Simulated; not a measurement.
# Two runs on C

System: C (Fd-3m, 2 atoms in the cell).
Method of run 1: DFT PBE, scalar-relativistic, plane waves, PAW, no spin polarisation.

The structure was made by a generator; it need not be a known phase. Text and figures count atoms from 1; the logs count them from 0 in places.

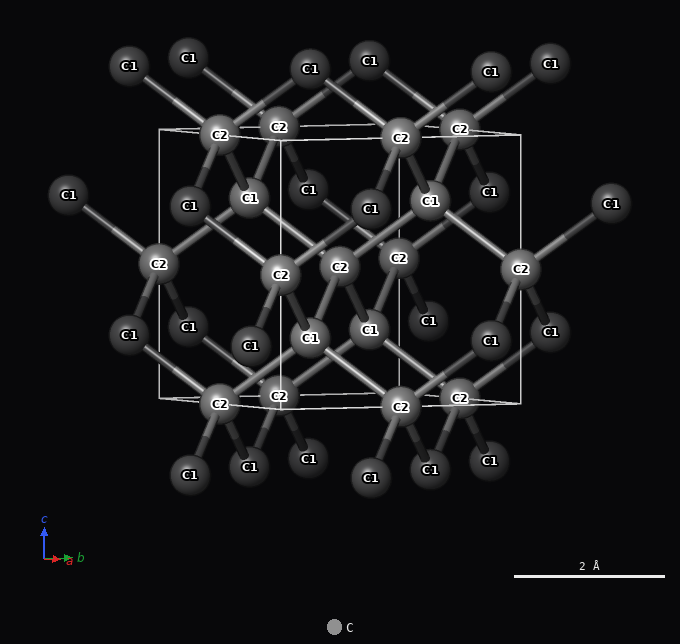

The structure (ball-and-stick view of the cell 4 times as large as that of the calculation, set on its symmetry axes, seen at an oblique angle; neighbours outside the cell are drawn fainter; atoms are numbered from 1 in the order of the input). Near neighbours in the crystal (not all of them lie inside the picture): C has 4 C at 1.56 Å.

### The input, run 1
```yaml
crystal:
  lattice:
    - [0.0, 1.8065450012, 1.8065450012]
    - [1.8065450012, 0.0, 1.8065450012]
    - [1.8065450012, 1.8065450012, 0.0]
  atoms:
    - { symbol: C, position: [0.75, 0.75, 0.75] }
    - { symbol: C, position: [0.5, 0.5, 0.5] }
basis:
  ecutwfc: 420
  ecutrho_ratio: 4
kpoints:
  mp_grid: { grid: [10, 10, 10] }
hamiltonian:
  xc: pbe
scf:
  occupations: { method: gaussian, width: 0.05 }
output:
  forces: true
  stress: true
  eigenvalues: true
```

Hardware: 4 threads of an Arm (aarch64) CPU, shared host.

### Output, shortened to warnings, some set-up lines, iterations and results (run 1)
```
Basis set: ecut = 420 eV, 259 PW (Γ), exchange–correlation on 36×36×36 points (8 copies of the dense FFT grid, shifted against one another)
Symmetry: 48 space group operations
k-points: 47 of 1000
Initial density: superposition of atomic densities (neutral atoms: chi_scale 0, normalization atom), corrected by the library's trained network
[...]
SCF iter   1: F=—  HF=-501.597533 eV  |F-HF|=—  |Δ(HF+E_count)|=         —  Δρ=2.23e-3  dr2=3.03e-4  ethr=1.77e-3  ⟨swp⟩=4.6  Hψ=2420  notcnv=0
SCF iter   2: F=—  HF=-501.597537 eV  |F-HF|=—  |Δ(HF+E_count)|=   4.17e-6  Δρ=1.09e-3  dr2=6.75e-5  ethr=3.79e-6  ⟨swp⟩=2.2  Hψ=912  notcnv=0
SCF iter   3: F=—  HF=-501.597555 eV  |F-HF|=—  |Δ(HF+E_count)|=   1.82e-5  Δρ=1.13e-4  dr2=8.83e-7  ethr=8.44e-7  ⟨swp⟩=2.6  Hψ=559  notcnv=0
SCF iter   4: F=-501.597555 eV  HF=-501.597555 eV  |F-HF|=4.29e-8  |Δ(HF+E_count)|=   2.51e-7  Δρ=2.35e-5  dr2=1.02e-8  ethr=1.10e-8  ⟨swp⟩=2.4  Hψ=565  notcnv=0
SCF iter   5: F=-501.597555 eV  HF=-501.597555 eV  |F-HF|=2.21e-10  |Δ(HF+E_count)|=   4.45e-8  Δρ=1.56e-6  dr2=6.35e-11  ethr=1.27e-10  ⟨swp⟩=2.4  Hψ=548  notcnv=0
SCF iter   6: F=-501.597555 eV  HF=-501.597555 eV  |F-HF|=5.68e-13  |Δ(HF+E_count)|=  2.44e-10  Δρ=2.34e-7  dr2=3.80e-12  ethr=1.00e-12  ⟨swp⟩=1.0  Hψ=1117  notcnv=0
SCF 1 converged in 6 iterations: F = -501.597555 eV  dr2 = 3.80e-12
SCF converged after 6 iterations
Free energy (F): -501.597555 eV
Harris-Foulkes:  -501.597555 eV  (|F-HF|=5.68e-13)
Internal energy: -501.597555 eV  (E = F + TS)
E sigma→0 (E₀):  -501.597555 eV
Fermi energy:    14.673258 eV
--- Per-component energies (eV) ---
  E_band       = 31.077863
  E_kinetic    = 181.908426
  E_local      = -125.234510  (includes V_loc(G=0)·N_el)
  E_nonlocal   = 52.868633
  E_hartree    = 27.316368
  E_xc         = -96.744244
  E_vxc        = -120.053562  (∫ρ·V_xc dr)
  E_paw        = -198.214657  (= ΣΔE_a)
  E_vpaw       = -13.043897  (= ΣTr[D̂ρ^β])
  E_aug_tail   = 0.000019  (compensation charges beyond the density's cutoff)
  E_ewald      = -343.497591
  E_smearing   = -0.000000  (= −TS)
  E_closure    = 0.000000  (closes the sum)
  Σ components = -501.597555   (vs F -501.597555, Δ=0.00e0)
--- Forces (eV/Å), atoms counted from 1 ---
  atom   1  C      0.00000000    -0.00000000    -0.00000000
  atom   2  C      0.00000000     0.00000000     0.00000000
  max |Σ_I F_I| component: 1.11e-16 eV/Å
--- Stress (GPa, compression-positive) ---
      -14.057511      -0.000000      -0.000000
       -0.000000     -14.057511       0.000000
       -0.000000      -0.000000     -14.057511
  P = ⅓ Tr σ = -14.0575 GPa (-140.575 kbar)
```

For run 2 the input was changed thus:
```diff
-    - [0.0, 1.8065450012, 1.8065450012]
-    - [1.8065450012, 0.0, 1.8065450012]
-    - [1.8065450012, 1.8065450012, 0.0]
+    - [0.0, 1.775, 1.775]
+    - [1.775, 0.0, 1.775]
+    - [1.775, 1.775, 0.0]
```

Predict how the results change.

With the same functional and potentials, run 2 lies 6.5 meV per atom lower. The gap on the mesh goes from 4.10 to 4.21 eV. The pressure goes from −14.06 to 8.14 GPa. The volume per atom goes from 5.90 to 5.59 Å³. The cell is scaled evenly with the atoms at fixed fractional positions, so −ΔP/Δ ln V estimates the bulk modulus midway between the two volumes: about 420 GPa. The number of SCF iterations is the same. The plane waves at Γ go from 259 to 229.

### Output, shortened to warnings, some set-up lines, iterations and results (run 2)
```
Basis set: ecut = 420 eV, 229 PW (Γ), exchange–correlation on 36×36×36 points (8 copies of the dense FFT grid, shifted against one another)
Symmetry: 48 space group operations
k-points: 47 of 1000
Initial density: superposition of atomic densities (neutral atoms: chi_scale 0, normalization atom), corrected by the library's trained network
[...]
SCF iter   1: F=—  HF=-501.610304 eV  |F-HF|=—  |Δ(HF+E_count)|=         —  Δρ=1.73e-3  dr2=5.66e-5  ethr=1.77e-3  ⟨swp⟩=4.6  Hψ=2426  notcnv=0
SCF iter   2: F=—  HF=-501.610447 eV  |F-HF|=—  |Δ(HF+E_count)|=   1.43e-4  Δρ=8.85e-4  dr2=1.62e-5  ethr=7.07e-7  ⟨swp⟩=2.0  Hψ=934  notcnv=0
SCF iter   3: F=—  HF=-501.610510 eV  |F-HF|=—  |Δ(HF+E_count)|=   6.33e-5  Δρ=1.25e-4  dr2=1.10e-6  ethr=2.02e-7  ⟨swp⟩=2.1  Hψ=557  notcnv=0
SCF iter   4: F=—  HF=-501.610510 eV  |F-HF|=—  |Δ(HF+E_count)|=   3.18e-7  Δρ=5.62e-5  dr2=2.17e-7  ethr=1.38e-8  ⟨swp⟩=1.0  Hψ=377  notcnv=0
SCF iter   5: F=-501.610510 eV  HF=-501.610510 eV  |F-HF|=1.12e-9  |Δ(HF+E_count)|=   4.51e-8  Δρ=7.91e-6  dr2=3.37e-9  ethr=2.72e-9  ⟨swp⟩=2.2  Hψ=561  notcnv=0
SCF iter   6: F=-501.610510 eV  HF=-501.610510 eV  |F-HF|=3.32e-11  |Δ(HF+E_count)|=  6.74e-10  Δρ=1.41e-6  dr2=9.98e-11  ethr=4.22e-11  ⟨swp⟩=1.1  Hψ=1130  notcnv=0
SCF 1 converged in 6 iterations: F = -501.610510 eV  dr2 = 9.98e-11
SCF converged after 6 iterations
Free energy (F): -501.610510 eV
Harris-Foulkes:  -501.610510 eV  (|F-HF|=3.32e-11)
Internal energy: -501.610510 eV  (E = F + TS)
E sigma→0 (E₀):  -501.610510 eV
Fermi energy:    15.676147 eV
--- Per-component energies (eV) ---
  E_band       = 36.056572
  E_kinetic    = 185.516028
  E_local      = -121.371760  (includes V_loc(G=0)·N_el)
  E_nonlocal   = 53.489989
  E_hartree    = 26.572226
  E_xc         = -97.685302
  E_vxc        = -121.290656  (∫ρ·V_xc dr)
  E_paw        = -198.529534  (= ΣΔE_a)
  E_vpaw       = -13.431421  (= ΣTr[D̂ρ^β])
  E_aug_tail   = 0.000016  (compensation charges beyond the density's cutoff)
  E_ewald      = -349.602173
  E_smearing   = -0.000000  (= −TS)
  E_closure    = 0.000000  (closes the sum)
  Σ components = -501.610510   (vs F -501.610510, Δ=0.00e0)
--- Forces (eV/Å), atoms counted from 1 ---
  atom   1  C      0.00000000     0.00000000     0.00000000
  atom   2  C      0.00000000     0.00000000     0.00000000
  max |Σ_I F_I| component: 3.70e-17 eV/Å
--- Stress (GPa, compression-positive) ---
        8.140293       0.000000      -0.000000
       -0.000000       8.140293       0.000000
       -0.000000       0.000000       8.140293
  P = ⅓ Tr σ = 8.1403 GPa (81.403 kbar)
```

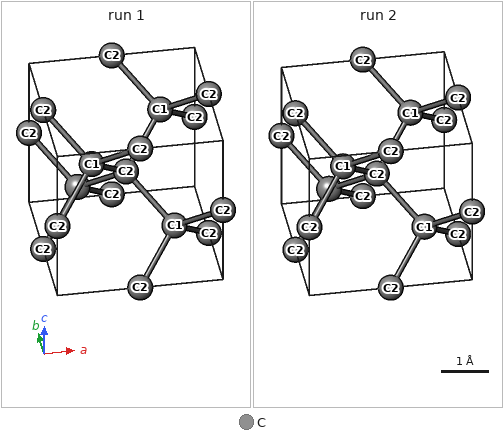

The two input geometries at one scale (ball-and-stick view of the cell 4 times as large as that of the calculation, set on its symmetry axes, seen at an oblique angle). The atoms keep their places relative to the cell (all moves are under 0.005 Å). The drawn cell changes as follows: a = b = c 3.613 → 3.550 Å (−1.7 %); the volume changes by −5.1 %. Among the contacts that change: C1–C2 1.565 → 1.537 Å.

### The two runs side by side

| quantity | run 1 | run 2 |
| --- | --- | --- |
| outcome | converged | converged |
| free energy per atom (eV) | −250.7988 | −250.8053 |
| gap on the mesh (eV) | 4.10 | 4.21 |
| pressure (GPa) | −14.06 | 8.14 |
| volume per atom (Å³) | 5.90 | 5.59 |
| largest force (eV/Å) | 0.000 | 0.000 |
| SCF iterations | 6 | 6 |
| irreducible k-points | 47 | 47 |
| plane waves at Γ | 259 | 229 |

For run 1: The cell is under a tension of 14.1 GPa at this level, so it is not at its volume of zero pressure. For run 2: The cell is under a pressure of 8.1 GPa at this level, so it is not at its volume of zero pressure.

Of two timed runs behind this (PBE single point; inputs of 2 atoms), the shorter took 0.19 s of wall time and the longer 0.2 s, on 4 threads (processor not recorded). The program was a development build.
